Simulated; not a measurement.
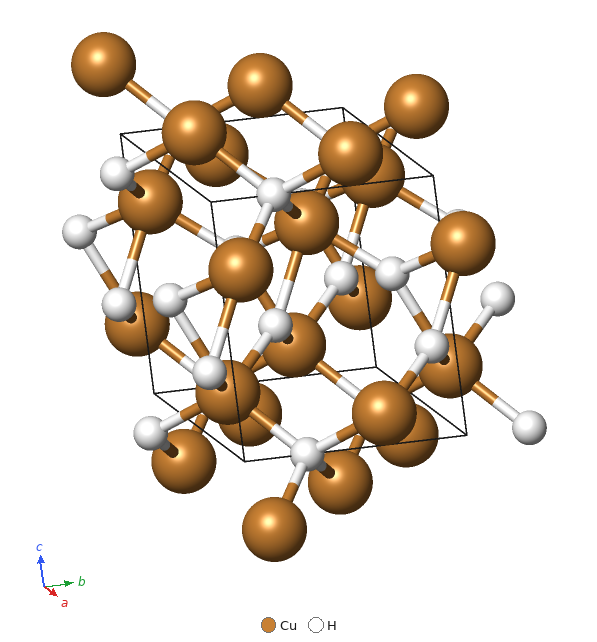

Ball-and-stick drawing of the structure, looking slightly off an axis. One conventional unit cell is framed, with atoms on its boundary repeated. Bonded neighbours in the next cells are drawn too. Cell: a = 4.25 Å, b = 4.14 Å, c = 4.53 Å, α = 90.00°, β = 110.34°, γ = 90.00°.

Starting structure: a structure type filled with these elements by a generator (whether the compound takes this form wasn't checked). Earlier steps of the study may have refined or changed the cell and positions. A calculation with the program used it as input.

### Describe the arrangement of the atoms.

The material is Cu₂H₃. Space group: C2 (No. 5). Lattice: base-centred monoclinic. The cell has 10 atoms, namely 4 Cu, 6 H. The Cu atoms are each bonded to five H at about 1.7 to 1.9 Å. H takes two kinds of site: 4c with three Cu at about 1.7 to 1.9 Å; 2a with four Cu in a distorted tetrahedral arrangement at about 1.7 Å. Some metal-metal contacts may not be counted. The bonds build a three-dimensional framework.

Run with an electronic-structure code, DFT PBE, scalar-relativistic, plane waves, PAW and these settings: 420 eV cutoff, k-points about 0.16 Å⁻¹ apart, Gaussian smearing of 0.1 eV, no spin polarisation.

### Classify it as metallic or gapped, with the value.

No gap: in this calculation bands cross the Fermi level.

### List the Bader charges.

Cu +0.38 e; H -0.34 to -0.21 e.

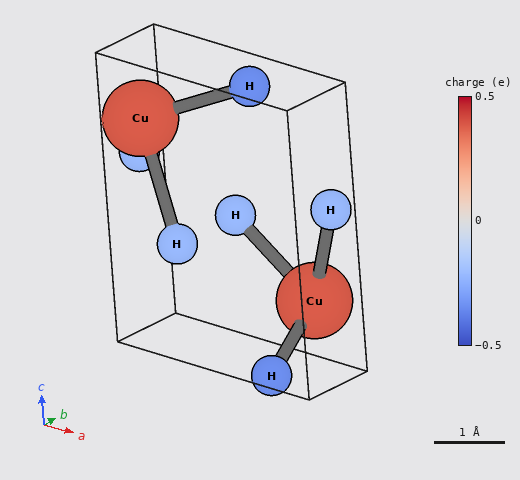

The atoms coloured by those charges. The run's cell of 5 atoms is drawn, so axes and origin can differ from the first picture.

### Is the structure in equilibrium?

Yes. All forces vanish to within 0.01 eV/Å. The pressure is 0.0 GPa, close to zero.

Time and hardware: the PBE single point behind this (5 atoms in its input) took 2.9 min of wall time on one thread of Arm Neoverse V2, with a peak memory of 0.91 GiB. Launch command: `dft run input.yaml --threads 1 --pin off --max-ram 2560MiB --backend cpu --events-out ev --progress --plain --runs-dir out`. The host was shared, and the program was a development build.
